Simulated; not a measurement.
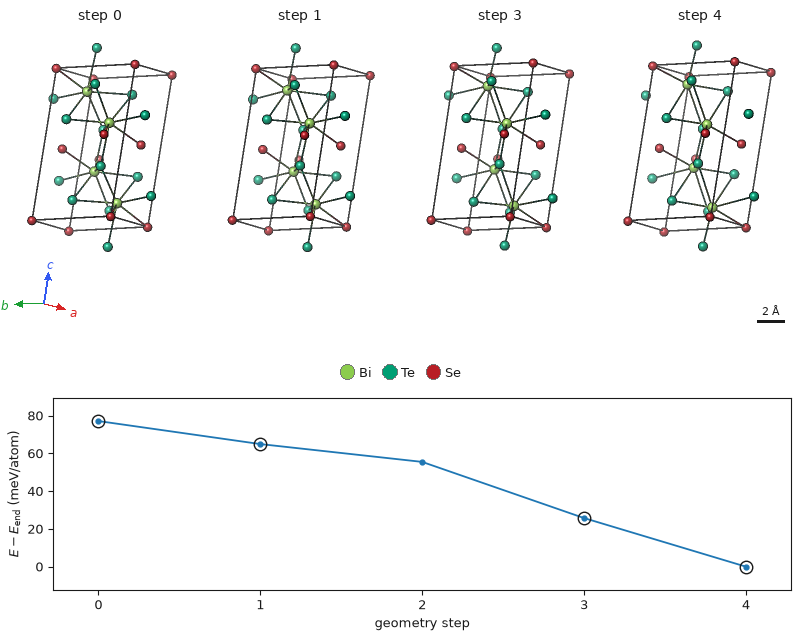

Frames of a relaxation of a crystal of Bi$_{2}$Te$_{2}$Se (built on the K2Te2Pd-71 type type), marked on the history of the run. The picture is a ball-and-stick view of the cell of the calculation, reduced to other axes, seen from a free direction. Lengths and directions refer to the drawn axes.

Case: shaken.

Level of theory: DFT, PBEsol, plane waves, PAW. Set-up: plane-wave cutoff 420 eV; k-point mesh 6 × 6 × 6; occupations fermi dirac; smearing width 0.05 eV; no spin polarisation; cell and atoms relaxed; force threshold 0.01 eV/Å; at most 120 steps.

> What happens along the run?

The run was cut off at its time limit before it had confirmed the relaxation, so the last structure need not be the relaxed one. After 4 geometry steps the energy has fallen by 77.1 meV per atom. Largest force component: 0.32 eV/Å at the start, 0.16 eV/Å at the end. The pressure goes from −1.34 to 0.19 GPa. The largest move relative to the cell is that of a Bi atom, 0.43 Å along [1 3 −2]. Largest moves by element: Bi 0.43 Å, Te 0.31 Å, Se 0.08 Å. The volume changes by +5.5 %, with a 4.440 → 4.336 Å (−2.4 %), b 6.231 → 6.546 Å (+5.1 %), c 11.637 → 11.864 Å (+1.9 %), β 90.2° → 90.8°, γ 110.6° → 109.1°. Near-neighbour distances that change, for instance: Bi–Te 3.384 → 4.048 Å, Bi–Te 3.409 → 4.045 Å, Bi–Te 3.217 → 3.655 Å, Bi–Te 3.240 → 3.651 Å. Bond angles that change, for instance: Te–Bi–Se 145.4° → 162.0°, Te–Bi–Se 146.8° → 162.0°, Se–Bi–Te 144.6° → 158.6°. The space group stays P1 (No. 1). From step 0 to 1: Bi and Te atoms move most (0.13 Å), volume −3.6 %, energy −12.2 meV per atom. From step 1 to 3: a Te atom moves most (0.27 Å), volume +3.9 %, energy −39.2 meV per atom. From step 3 to 4: Bi atoms move most (0.15 Å), volume +5.3 %, energy −25.7 meV per atom.

```
step  E − E(0), meV/atom  largest force component, eV/Å  pressure, GPa  volume, Å³/atom
   0                0.00                         0.3245          -1.34           29.663
   1              -12.19                         0.2820           1.11           28.595
   2              -21.63                         0.3285           0.52           28.946
   3              -51.38                         0.3334           1.22           29.714
   4              -77.13                         0.1552           0.19           31.300
```

Timing: the PBEsol relaxation behind this (10 atoms in its input) was stopped at its time limit after 25 min of wall time on 2 threads of Intel Xeon at 2.5 GHz (Skylake/Cascade Lake), with a peak memory of 1.9 GiB. Command: `dft run input.yaml --threads 2 --pin off --max-ram 2211MiB --backend cpu --events-out ev --progress --plain --runs-dir out`. The host was shared, and the program was a development build.
